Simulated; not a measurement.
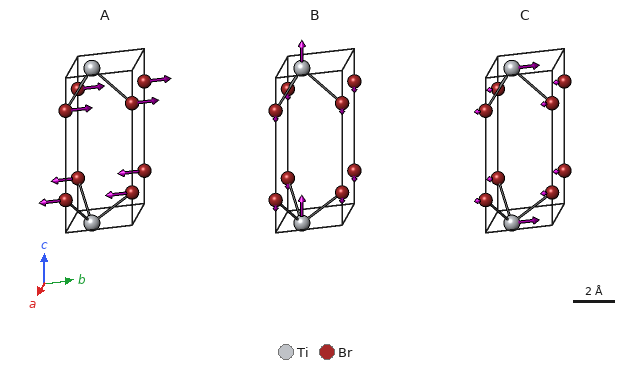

Modes of solid TiBr$_{2}$ (a generated structure), space group P-6m2 (No. 187), at the zone centre (one member of each degenerate set). The purple arrows are the displacements of the atoms (eigenvector over the root of the mass), of arbitrary overall length and sign. The picture is a ball-and-stick view of the cell of the calculation, seen from a free direction.

Level of theory: DFT PBE, scalar-relativistic, plane waves, PAW.

Frequencies are those without the non-analytic (LO–TO) term.

Give the symmetry species and the selection rules of each.

A is E″, Raman-active by symmetry (116 cm⁻¹). B is A₂″, infrared-active by symmetry (315 cm⁻¹). C is E′, infrared- and Raman-active by symmetry (248 cm⁻¹).

Limits of the set-up: layers or molecules are held without a dispersion correction, so any spacing between them is unreliable.

Timing: the PBE phonon run behind this took 5.6 min on one thread of Arm Neoverse V2, with a peak memory of 1.2 GiB. The host was shared, so the time is rough. The program was a development build.
